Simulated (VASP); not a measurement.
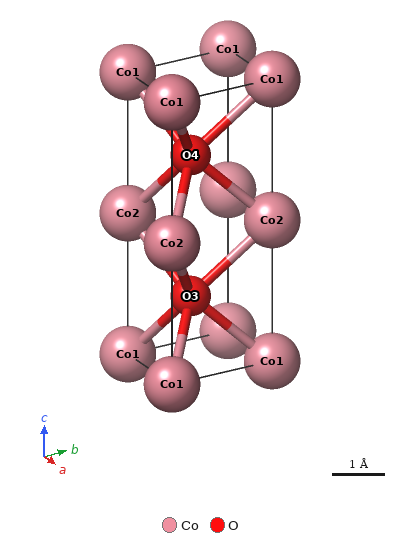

Fig. 1: The input geometry of the first run (ball-and-stick view of the cell of the calculation, seen at an oblique angle; atoms are numbered from 1 in the order of the input). Near neighbours in the crystal (not all of them lie inside the picture): Co has 6 O at 2.16 Å; O has 6 Co at 2.16 Å.

## CoO: a changed input and its effect

System: CoO (P-6m2, 4 atoms in the cell).
Method of the first run: Kohn-Sham DFT of a periodic cell, LDA, DFT+U, VASP PAW LDA potentials, recommended, spin-polarised (VASP 6.6.1).

The structure was built on a prototype by a generator; it need not be a known phase. 

**INCAR, the first run**
```
SYSTEM = CoO
PREC = Accurate
ENCUT = 520
EDIFF = 1E-6
ISMEAR = 0
SIGMA = 0.05
LREAL = .False.
LASPH = .True.
NELM = 120
ALGO = Fast
ISIF = 2
LWAVE = .False.
LCHARG = .False.
ISPIN = 2
MAGMOM = 2 -2 0 0
LORBIT = 11
LMAXMIX = 4
LDAU = .True.
LDAUTYPE = 2
LDAUL = 2 -1
LDAUU = 7 0
LDAUJ = 0 0
LDAUPRINT = 1
GGA = CA
NBANDS = 27
```

**KPOINTS, the first run**
```
regular mesh
0
Gamma
  8 8 4
  0 0 0
```

**POSCAR, the first run**
```
CoO
1.0
    2.8562992300      0.0000000000      0.0000000000
   -1.4281496100      2.4736276900      0.0000000000
    0.0000000000      0.0000000000      5.5752130600
Co O
2 2
Direct
    0.0000000000      0.0000000000      0.0000000000
    0.0000000000      0.0000000000      0.5000000000
    0.6666666667      0.3333333333      0.2500000000
    0.6666666667      0.3333333333      0.7500000000
```

Launched with:
```bash
cat potpaw_LDA.64/Co/POTCAR potpaw_LDA.64/O/POTCAR > POTCAR
mpirun -np 1 vasp_std > vasp.out
```

Hardware: 1 thread of Intel Xeon (Sapphire Rapids), 176 GiB of memory available, shared host.

**OSZICAR and lines of OUTCAR (the first run)**
```
N       E                     dE             d eps       ncg     rms          rms(c)
DAV:   1     0.247899367999E+03    0.24790E+03   -0.13554E+04  3296   0.137E+03
DAV:   2     0.423330146060E+01   -0.24367E+03   -0.21787E+03  3344   0.313E+02
DAV:   3    -0.225853018788E+02   -0.26819E+02   -0.25461E+02  3621   0.118E+02
DAV:   4    -0.231727283371E+02   -0.58743E+00   -0.58532E+00  3631   0.180E+01
DAV:   5    -0.231887361985E+02   -0.16008E-01   -0.16005E-01  4536   0.278E+00    0.237E+01
RMM:   6    -0.221680857752E+02    0.10207E+01   -0.25296E+01  3891   0.428E+01    0.296E+01
RMM:   7    -0.217461000679E+02    0.42199E+00   -0.35515E+00  3582   0.184E+01    0.127E+01
RMM:   8    -0.221918094922E+02   -0.44571E+00   -0.37229E-01  3950   0.603E+00    0.703E+00
RMM:   9    -0.224838285670E+02   -0.29202E+00   -0.20748E-01  4015   0.400E+00    0.274E+00
RMM:  10    -0.224362637608E+02    0.47565E-01   -0.86811E-02  3893   0.272E+00    0.651E-01
RMM:  11    -0.224444768327E+02   -0.82131E-02   -0.13198E-02  4188   0.104E+00    0.271E-01
RMM:  12    -0.224471629055E+02   -0.26861E-02   -0.23880E-03  4385   0.504E-01    0.161E-01
RMM:  13    -0.224489218748E+02   -0.17590E-02   -0.15046E-03  4329   0.412E-01    0.603E-02
RMM:  14    -0.224489433123E+02   -0.21437E-04   -0.34666E-04  4571   0.144E-01    0.355E-02
RMM:  15    -0.224489671780E+02   -0.23866E-04   -0.10906E-04  4666   0.849E-02    0.167E-02
RMM:  16    -0.224489699797E+02   -0.28017E-05   -0.32664E-05  4886   0.342E-02    0.101E-02
RMM:  17    -0.224489708647E+02   -0.88493E-06   -0.51641E-06  3903   0.137E-02
   1 F= -.22448971E+02 E0= -.22447425E+02  d E =-.309177E-02  mag=     0.0000
[... from OUTCAR:]
  free energy    TOTEN  =       -22.44897086 eV
  energy without entropy =      -22.44587909  energy(sigma->0) =      -22.44742498
 E-fermi :   6.9249     XC(G=0): -12.7691     alpha+bet :-13.5134
  free  energy   TOTEN  =       -22.4489708647 eV
  energy  without entropy=      -22.4458790912  energy(sigma->0) =      -22.44742498
```

For the second run the input was changed thus:
```diff
-NELM = 120
+NELM = 150
-MAGMOM = 2 -2 0 0
+MAGMOM = 2 -1 0 0
-regular mesh
+Automatic mesh
```

Predict how the results change.

The energy is the same within 0.01 meV per atom. The SCF takes 21 iterations against 17.

**OSZICAR and lines of OUTCAR (the second run)**
```
N       E                     dE             d eps       ncg     rms          rms(c)
DAV:   1     0.247298397290E+03    0.24730E+03   -0.13291E+04  3296   0.134E+03
DAV:   2     0.467457049571E+01   -0.24262E+03   -0.21697E+03  3338   0.311E+02
DAV:   3    -0.216713431915E+02   -0.26346E+02   -0.24952E+02  3626   0.118E+02
DAV:   4    -0.222433861152E+02   -0.57204E+00   -0.56981E+00  3641   0.177E+01
DAV:   5    -0.222586872421E+02   -0.15301E-01   -0.15299E-01  4475   0.271E+00    0.262E+01
RMM:   6    -0.341787713735E+02   -0.11920E+02   -0.40774E+01  4246   0.562E+01    0.630E+01
RMM:   7    -0.214408312638E+02    0.12738E+02   -0.10585E+01  3663   0.283E+01    0.219E+01
RMM:   8    -0.220706393352E+02   -0.62981E+00   -0.22376E+00  3711   0.140E+01    0.159E+01
RMM:   9    -0.213548117304E+02    0.71583E+00   -0.98899E-01  4048   0.869E+00    0.923E+00
RMM:  10    -0.229696624081E+02   -0.16149E+01   -0.37008E-01  3998   0.582E+00    0.153E+01
RMM:  11    -0.224267025235E+02    0.54296E+00   -0.20662E-01  3885   0.407E+00    0.549E+00
RMM:  12    -0.224167035023E+02    0.99990E-02   -0.11571E-01  4036   0.308E+00    0.228E+00
RMM:  13    -0.224423324418E+02   -0.25629E-01   -0.31717E-02  4063   0.156E+00    0.116E+00
RMM:  14    -0.224435241139E+02   -0.11917E-02   -0.79977E-03  4145   0.787E-01    0.503E-01
RMM:  15    -0.224477277680E+02   -0.42037E-02   -0.17387E-03  4303   0.384E-01    0.688E-01
RMM:  16    -0.224490840285E+02   -0.13563E-02   -0.36339E-03  4220   0.583E-01    0.382E-01
RMM:  17    -0.224489603850E+02    0.12364E-03   -0.15323E-03  4133   0.337E-01    0.101E-01
RMM:  18    -0.224489726294E+02   -0.12244E-04   -0.20479E-04  4338   0.126E-01    0.754E-02
RMM:  19    -0.224489678814E+02    0.47480E-05   -0.82883E-05  4510   0.741E-02    0.257E-02
RMM:  20    -0.224489709651E+02   -0.30837E-05   -0.25746E-05  4613   0.319E-02    0.191E-02
RMM:  21    -0.224489713406E+02   -0.37548E-06   -0.60335E-06  4060   0.164E-02
   1 F= -.22448971E+02 E0= -.22447425E+02  d E =-.309178E-02  mag=     0.0004
[... from OUTCAR:]
  free energy    TOTEN  =       -22.44897134 eV
  energy without entropy =      -22.44587956  energy(sigma->0) =      -22.44742545
 E-fermi :   6.9248     XC(G=0): -12.7691     alpha+bet :-13.5134
  free  energy   TOTEN  =       -22.4489713406 eV
  energy  without entropy=      -22.4458795643  energy(sigma->0) =      -22.44742545
```

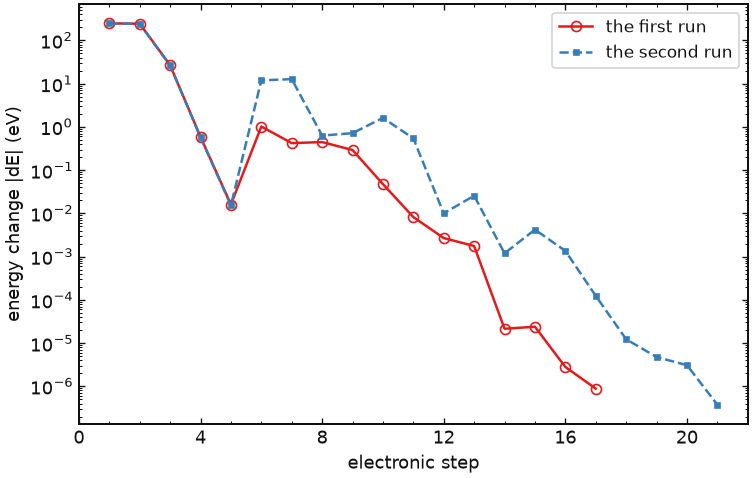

Fig. 2: Convergence of the two runs: energy change |dE| against the electronic step. The first run takes 17 steps in all, and the second run takes 21.

**The two runs side by side**

```tsv
quantity	the first run	the second run
outcome	converged	converged
free energy per atom (eV)	−5.6122	−5.6122
energy per atom, smearing taken to zero (eV)	−5.6119	−5.6119
gap on the mesh (eV)	0.00	0.00
net moment of the cell (μB)	0.00	0.00
pressure (GPa)	−23.45	−23.55
largest force (eV/Å)	0.000	0.001
SCF iterations	17	21
irreducible k-points	30	30
plane waves at Γ	1077	1077
```

For the first run: The cell is under a tension of 23 GPa at this level, so it is not at its volume of zero pressure. For the second run: The cell is under a tension of 24 GPa at this level, so it is not at its volume of zero pressure.

Run times: of two timed runs behind this (LDA+U single point; inputs of 4 atoms), the shorter took 62 s of wall time and the longer 70 s, on one MPI rank of Intel Xeon Platinum 8488C (Sapphire Rapids). The machines were shared with other jobs, which can slow a run.
